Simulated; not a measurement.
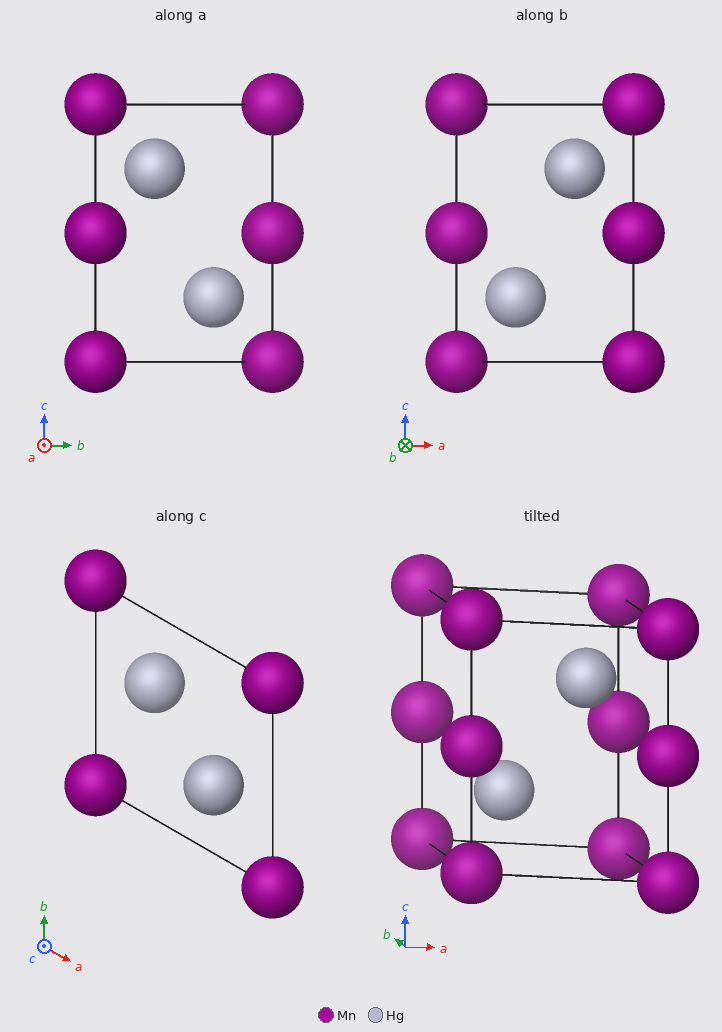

Spheres-only drawing of the structure, looking along the a axis, along the b axis, along the c axis and slightly off an axis. The lines enclose the conventional unit cell; boundary atoms appear with their images.

Lattice parameters: a = 4.2808 Å, b = 4.2808 Å, c = 5.3906 Å, α = 90.000°, β = 90.000°, γ = 120.000°.

Give the structure in the form of a CIF in P1 with every atom of the cell.

Answer.
```cif
data_structure
_symmetry_space_group_name_H-M 'P 1'
_symmetry_Int_Tables_number 1
_cell_length_a 4.2808
_cell_length_b 4.2808
_cell_length_c 5.3906
_cell_angle_alpha 90.000
_cell_angle_beta 90.000
_cell_angle_gamma 120.000
_cell_volume 85.55
loop_
_atom_site_label
_atom_site_type_symbol
_atom_site_fract_x
_atom_site_fract_y
_atom_site_fract_z
_atom_site_occupancy
Mn1 Mn 0.0000 0.0000 0.0000 1
Mn2 Mn 0.0000 0.0000 0.5000 1
Hg1 Hg 0.3333 0.6667 0.2500 1
Hg2 Hg 0.6667 0.3333 0.7500 1
```

The model was built from a structure type filled with these elements by a generator (whether the compound takes this form wasn't checked). Cell shown after relaxation with the program, DFT PBE, scalar-relativistic, plane waves, PAW.

Time and hardware: the PBE cell relaxation behind this (4 atoms in its input) took 4.2 min of wall time on one thread of Arm Neoverse V1, with a peak memory of 0.83 GiB. Command: `dft run input.yaml --threads 1 --pin off --max-ram 2560MiB --backend cpu --events-out ev --progress --plain --runs-dir out`. The host was shared, and the program was a development build.
